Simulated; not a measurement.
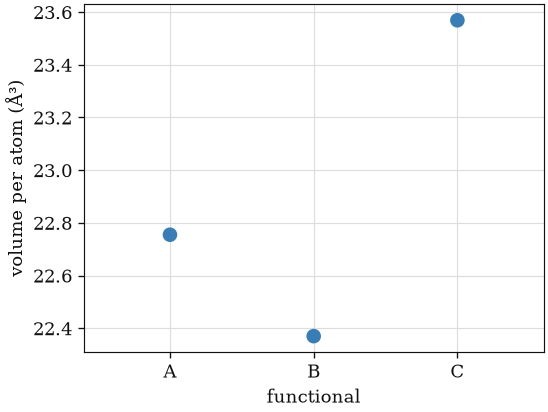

The plot gives the computed volume per atom by functional for ZnSe. The labels are replaced by letters. In alphabetical order the cases are: PBE; PBEsol; r2SCAN.

Calculation: relaxed lattice of one prototype by several density functionals, zero stress, symmetry kept, spin-unpolarised plane waves.

- prototype: wurtzite
- atoms in cell: 4
- periodic directions: 3

> Which letter stands for which functional?

A: r2SCAN (22.8 Å³); B: PBEsol (22.4 Å³); C: PBE (23.6 Å³).

Wall time of the runs with 4 atoms in the input: PBEsol relaxation, 23 s; r2SCAN relaxation, 49 s; PBE relaxation, 73 s. They ran on 2 threads (processor not recorded). This isn't a like-for-like benchmark. The program was a development build.
